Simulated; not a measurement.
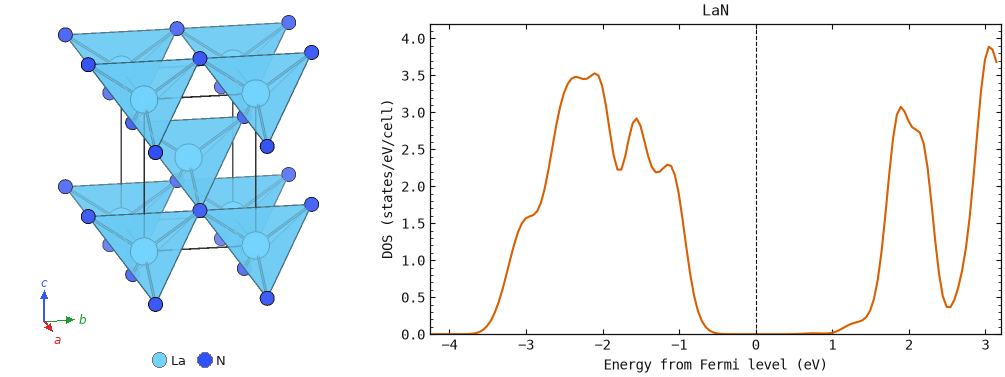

Density of states of LaN, space group I-4m2, 2 atoms in the cell, zincblende type, uniaxial (z) strain −2.2%, beside the structure. Computed with an electronic-structure code: DFT, r2SCAN, plane waves, PAW, no spin polarisation, 8×8×8 k mesh, 500 eV cutoff. Energies are counted from the Fermi level, put mid-gap where there is a gap. The curve is built from the levels of the k mesh with Gaussians 0.3 eV wide, which also blur the band edges.

There is a gap; over the k points computed it is 1.51 eV (indirect; the smallest direct gap is 2.50 eV). The upper group of valence states starts about 2.7 eV under the valence-band top (which lies at −0.8 eV on this axis), with a gap beneath it; it holds about 6 electrons a cell. Within the window shown, the tallest peak of the filled states lies 1.3 eV under the valence-band top, at about 3.5 states per eV and cell.

The r2SCAN single point behind this (2 atoms in its input) took 2.6 s of wall time on 4 threads (processor not recorded). The program was a development build.
